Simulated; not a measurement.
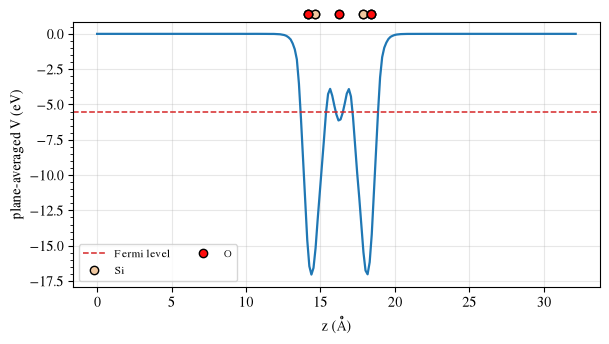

SiO₂. Plane average of the electrostatic potential energy of an electron across the slab. Circles mark the heights of the atoms.

Method: DFT LDA, scalar-relativistic, plane waves, PAW.

Core electrons are frozen (PAW), and the valence fields are smoothed inside the atomic spheres.

```cif
data_structure
_symmetry_space_group_name_H-M 'P 1'
_symmetry_Int_Tables_number 1
_cell_length_a 5.4200
_cell_length_b 5.4200
_cell_length_c 32.2800
_cell_angle_alpha 90.000
_cell_angle_beta 90.000
_cell_angle_gamma 120.000
_cell_volume 821.23
loop_
_atom_site_label
_atom_site_type_symbol
_atom_site_fract_x
_atom_site_fract_y
_atom_site_fract_z
_atom_site_occupancy
Si1 Si 0.33333 0.66667 0.32857 1
Si2 Si 0.33333 0.66667 0.22905 1
O1 O 0.33333 0.66667 0.27881 1
Si3 Si 0.66667 0.33333 0.32857 1
Si4 Si 0.66667 0.33333 0.22905 1
O2 O 0.66667 0.33333 0.27881 1
O3 O 0.50000 0.00000 0.34374 1
O4 O 0.50000 0.00000 0.21388 1
O5 O 0.00000 0.50000 0.34374 1
O6 O 0.00000 0.50000 0.21388 1
O7 O 0.50000 0.50000 0.34374 1
O8 O 0.50000 0.50000 0.21388 1
```

> How far above the Fermi level of the calculation is the vacuum level?

5.5 eV. The slab has a gap, so where the Fermi level lies in it, or at its edge, is a convention, and this isn't a work function in the metallic sense.

> How thick is the slab, and how wide the vacuum?

The outermost nuclei are 4.2 Å apart, in 5 atomic planes; the rest of the cell's height, 28.1 Å, is vacuum.

Cost: the LDA relaxation behind this (12 atoms in its input) took 31 s of wall time on 4 threads of Intel Xeon Platinum 8375C (Ice Lake), with a peak memory of 1.1 GiB. Launch command: `dft run input.yaml --threads 4 --pin off --max-ram 20480MiB --backend cpu --events-out ev --progress --plain --runs-dir out`. The host was shared, so the time is rough. The program was a development build.
